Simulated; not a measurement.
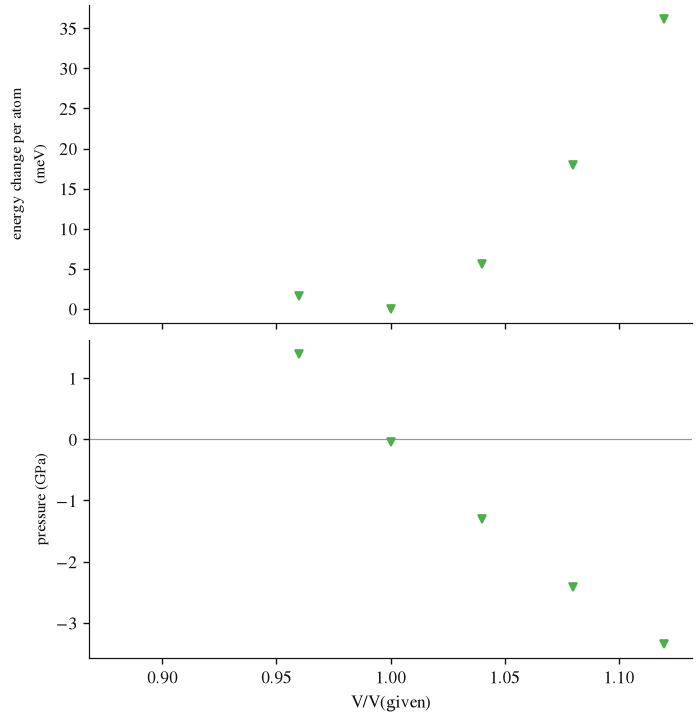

The picture above shows the energy change per atom and pressure against V/V(given) for Ti, space group Fd-3m (No. 227).

Starting cell:
```
Ti
1.0
     0.00000    2.76687    2.76687
     2.76687    0.00000    2.76687
     2.76687    2.76687    0.00000
Ti
2
Cartesian
  0.6917 0.6917 0.6917
  4.8420 4.8420 4.8420
```

Computed with an electronic-structure code: plane-wave DFT, scalar-relativistic PAW made under PBE with cores redone for the functional, no dispersion; the given relaxed cell is scaled uniformly, energy at zero smearing counts from the unscaled cell, pressure at the given Fermi-Dirac smearing is positive in compression. Level: PBEsol, no spin polarisation.

- wave cutoff: 420 eV
- smearing width: 0.1 eV
- k mesh: 11×11×11

V(given) is 21.18 Å³/atom.

The points at V/V(given) 0.88 and 0.92 are left out of the plot. What values does the calculation give there?

```json
{"V/V(given)": "0.88", "energy change per atom (meV)": "30.70", "pressure (GPa)": "4.97"}
{"V/V(given)": "0.92", "energy change per atom (meV)": "11.47", "pressure (GPa)": "3.06"}
```

Cost: 7 timed runs behind this (PBEsol equation of state; inputs of 2 atoms) needed 0.91 to 1.4 s of wall time each (median 0.94 s), on 2 threads of Arm Neoverse V2. The hosts were shared, and the program was a development build.
